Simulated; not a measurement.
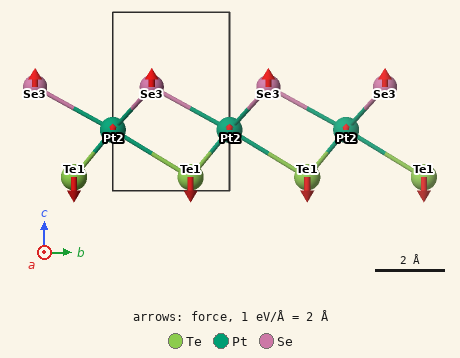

Starting geometry of a crystal of TePtSe (a generated structure, set up in P3m1) with the computed forces as red arrows. Style: ball-and-stick. Shown: the cell of the calculation, repeated 1 × 2 × 1 with one cell outlined, along the a axis.

Level of theory: DFT PBE, scalar-relativistic, plane waves, PAW. Set-up: plane-wave cutoff 420 eV; k-point mesh 12 × 12 × 10; occupations gaussian; smearing width 0.1 eV; no spin polarisation; cell relaxed at fixed volume; force threshold 0.01 eV/Å; at most 30 steps.

Question: Is this structure relaxed? If not, where do the atoms go?

Answer: It isn't relaxed: the largest force vector, on Te1, is 0.37 eV/Å. The atoms end up moving mostly along the starting forces (cosine between the two patterns 0.98). The energy falls by 4.9 meV per atom in 3 accepted moves (5 points after the start). The largest force component goes from 0.37 to 0.0024 eV/Å. The pressure goes from 3.30 to 1.08 GPa. The line search rejected the trial step at point 1 of the run, counted from 0. At 1 point the geometry stayed and the basis and grid were re-selected for the new cell (energy shift of less than 0.05 meV per atom at most each time). Te1 moves most relative to the cell: 0.035 Å along −c. Largest moves by element: Te 0.035 Å, Se 0.033 Å, Pt 0.002 Å. The drawn cell changes at constant volume: a = b 3.913 → 3.945 Å (+0.8 %), c 5.184 → 5.100 Å (−1.6 %). Some distances before and after: Te1–Pt2 2.645 → 2.668 Å, Pt2–Se3 2.580 → 2.601 Å. The space group stays P3m1 (No. 156). Cost: 83 s on 1 thread of Intel(R) Xeon(R) 6975P-C (Granite Rapids), with other jobs on the host, peak memory 0.58 GiB.
